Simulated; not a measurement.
GaAs (F-43m, No. 216): the geometry relaxed with DFT PBE, scalar-relativistic, plane waves, PAW; the starting structure was generated, so it need not be a known form of this composition.

```
CELL_PARAMETERS angstrom
5.74555 0.00000 0.00000
0.00000 5.74555 0.00000
0.00000 0.00000 5.74555
ATOMIC_POSITIONS crystal
Ga 0.50000 0.50000 0.50000
As 0.75000 0.25000 0.75000
Ga 0.50000 0.00000 0.00000
As 0.75000 0.75000 0.25000
Ga 0.00000 0.50000 0.00000
As 0.25000 0.25000 0.25000
Ga 0.00000 0.00000 0.50000
As 0.25000 0.75000 0.75000
```

Question: What will a HAADF-like image along [211] show? Simulated incoherent Z contrast: every atom adds Z^1.6 spread by a probe of 0.50 Å full width; channelling and multiple scattering are left out. The probe carries 25 % of its weight in a tail 2.5 times as wide. The display is stretched by a gamma of 0.8; percentages refer to the linear signal.

Answer: The projected structure repeats with a cell of 2.03 × 3.32 Å, 90°; columns of different content but nearly equal brightness can make the image look more symmetric. The brightest columns (by a small margin) hold 1 As per repeat; in falling brightness follow 1 Ga (about 90 %). Brightness is counted from the darkest point of the image. The closest visible columns (Ga and As) are 0.83 Å apart in projection. Along the beam the structure repeats every 7.04 Å.

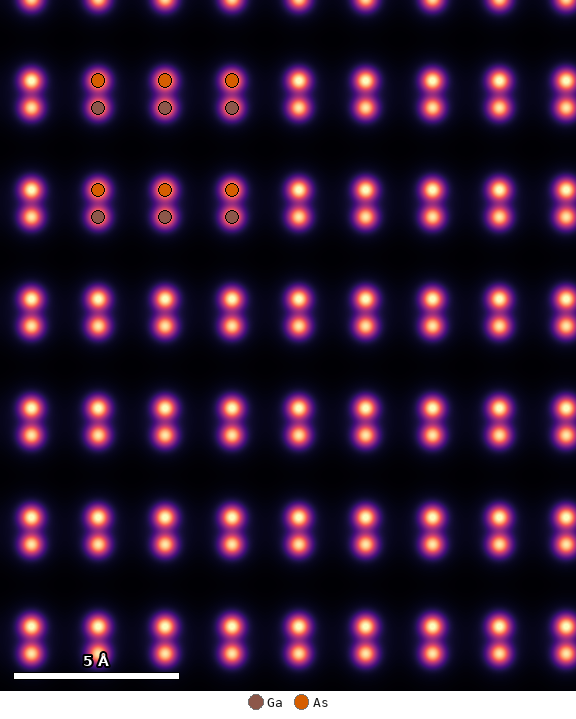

The simulated image, with the columns of the model marked in one corner.

Cost: the PBE cell relaxation behind this (6 atoms in its input) needed 2.1 min on one thread of Intel Xeon Platinum 8488C (Sapphire Rapids), with a peak memory of 0.69 GiB. Command: `dft run input.yaml --threads 1 --pin off --max-ram 2560MiB --backend cpu --events-out ev --progress --plain --runs-dir out`. The host was shared, and the program was a development build.
